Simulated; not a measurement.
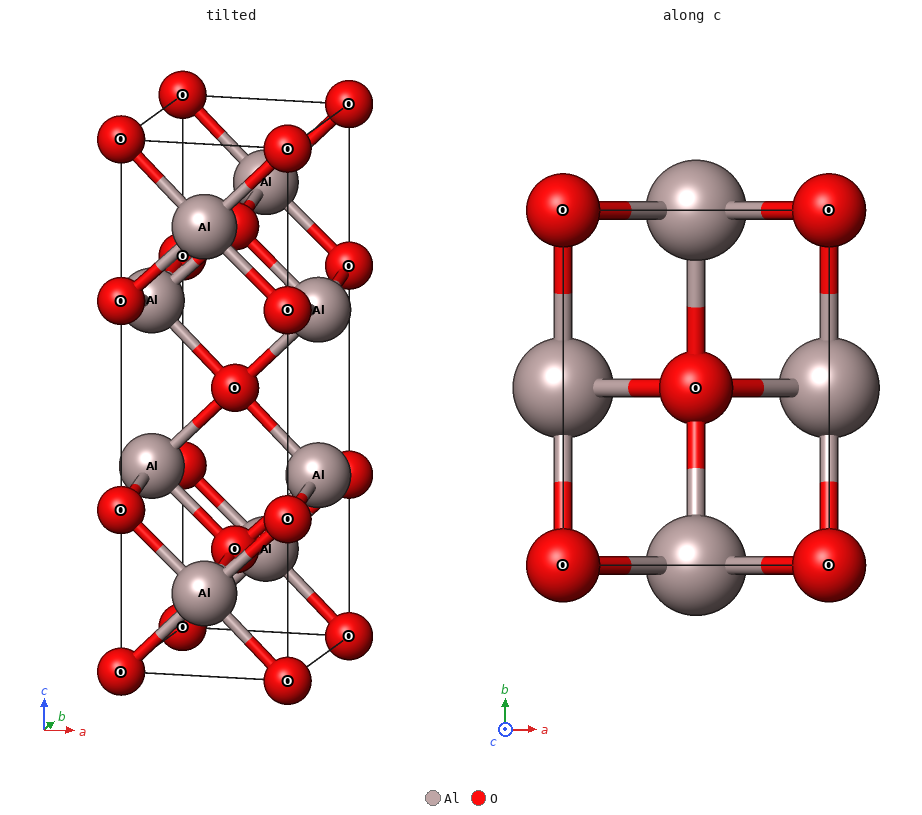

An orthographic ball-and-stick view of the structure, slightly off an axis and along the c axis. Lines trace the edges of the conventional unit cell.

Al2O3, space group Immm (No. 71), a = 2.799 Å, b = 3.737 Å, c = 8.804 Å, α = 90.00°, β = 90.00°, γ = 90.00°. It goes back to a structure type filled with these elements by a generator (whether the compound takes this form wasn't checked). Earlier steps of the study may have refined or changed the cell and positions. It was the input of a calculation with the program.

This one geometry was computed with an electronic-structure code (DFT, plane waves, PAW) at four levels of theory: HSE06, r2SCAN, LDA and PBE.

**Which level gives the highest pressure at this volume, and what does that say about its equilibrium volume?**

Highest: PBE (0.0 GPa), which points to the largest equilibrium volume. Lowest, with the smallest volume: LDA (-11.2 GPa). Levels within 0.5 GPa of each other can't be told apart.

**How does the band gap change with the level of theory?**

LDA: a gap of 5.13 eV, direct; PBE: a gap of 5.20 eV, direct; r2SCAN: a gap of 6.07 eV, direct; HSE06: a gap of 7.03 eV, direct.

**Collect the results in a table.**

| level | cutoff (eV) | k-mesh of the run's cell | gap (eV) | pressure (GPa) |
| --- | --- | --- | --- | --- |
| HSE06 | 420 | 8×8×8 | 7.03 | -7.9 |
| r2SCAN | 500 | 10×10×10 | 6.07 | -7.1 |
| LDA | 420 | 10×10×10 | 5.13 | -11.2 |
| PBE | 420 | 10×10×10 | 5.20 | 0.0 |

Gaps are taken on the k-mesh, the band path or extra points of each run.

Wall-clock times with 5 atoms in the input: LDA single point, 54 s; PBE single point, 60 s; r2SCAN single point, 1.8 min; HSE06 single point, 20 min. They ran on one thread of Arm Neoverse V2. Launch command: `dft run input.yaml --threads 1 --pin off --max-ram 3072MiB --backend cpu --events-out ev --progress --plain --runs-dir out`. This isn't a like-for-like benchmark. The hosts were shared, and the program was a development build.
